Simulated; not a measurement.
Here is a crystal structure:

```xyz
8
Lattice="5.1671 0.0000 0.0000 0.0000 5.1671 0.0000 0.0000 0.0000 5.1671" Properties=species:S:1:pos:R:3 pbc="T T T"
Pr    2.5836    0.0000    0.0000
N     0.0000    0.0000    0.0000
Pr    2.5836    2.5836    2.5836
N     0.0000    2.5836    2.5836
Pr    0.0000    0.0000    2.5836
N     2.5836    0.0000    2.5836
Pr    0.0000    2.5836    0.0000
N     2.5836    2.5836    0.0000
```

Question: What does this file describe?

Answer: Formula: PrN. The space group is Fm-3m (No. 225); the lattice is face-centred cubic. The structure is of the kind named rock salt (NaCl type). In the cell are 4 Pr, 4 N, which makes 4 formula units. The coordination shell of Pr holds six N in an octahedral arrangement at 2.58 Å. The N atoms are each bonded to six Pr in an octahedral arrangement at 2.58 Å. The bonds build a three-dimensional framework.

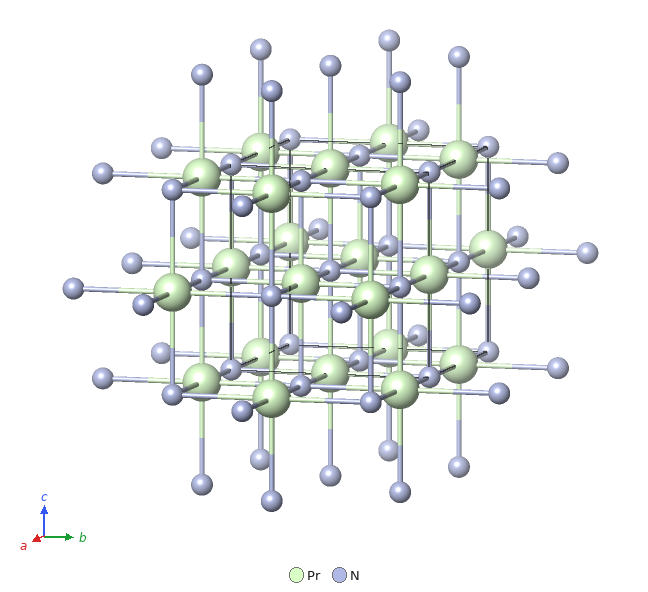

Shown here is a ball-and-stick view of the crystal, taken slightly off an axis. The conventional unit cell (solid box) is repeated to 2×1×1 cells. A few atoms beyond the faces are included.

The initial geometry was a structure type known for this compound. Earlier steps of the study, as a rule a relaxation of our own, may have changed the cell and positions, so they can lie some per cent off the listed ones. A calculation with the program used it as input.

At this level of theory the run's own cell isn't at rest (stretched, at -7 GPa), so its distances can differ from those at equilibrium, the more so the softer the solid.

Time and hardware: the PBE single point behind this (2 atoms in its input) took 6.2 s of wall time on 2 threads of AMD EPYC 9R45 (Zen 5), with a peak memory of 0.51 GiB. Command: `dft run input.yaml --threads 2 --pin off --max-ram 2662MiB --backend cpu --events-out ev --progress --plain --runs-dir out`. The host was shared, and the program was a development build.
